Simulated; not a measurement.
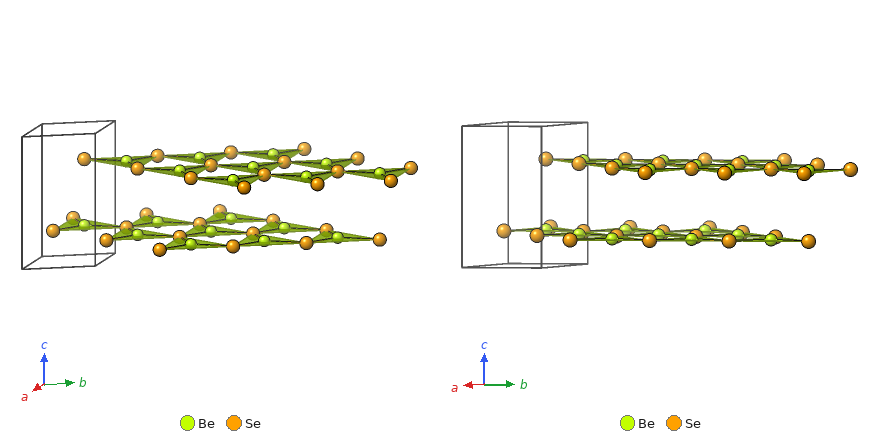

Polyhedra are drawn about Be (bonds: Be–Se below 2.4 Å); other atoms are plain spheres. Two views of the same piece.

BeSe (space group P6_3/mmc, No. 194): coordinates from a relaxation with DFT, PBEsol, plane waves, PAW; the starting structure was generated, so it need not be a known form of this composition.

### What figure surrounds each Be atom, and what does it share with the other drawn polyhedra?

Be: BeSe3 triangle, sharing corners with six neighbours.

### How do these polyhedra hang together as a whole?

They form layers of corner-sharing triangles parallel to (001).

The PBEsol relaxation behind this (4 atoms in its input) needed 53 s on 2 threads (processor not recorded). The program was a development build.
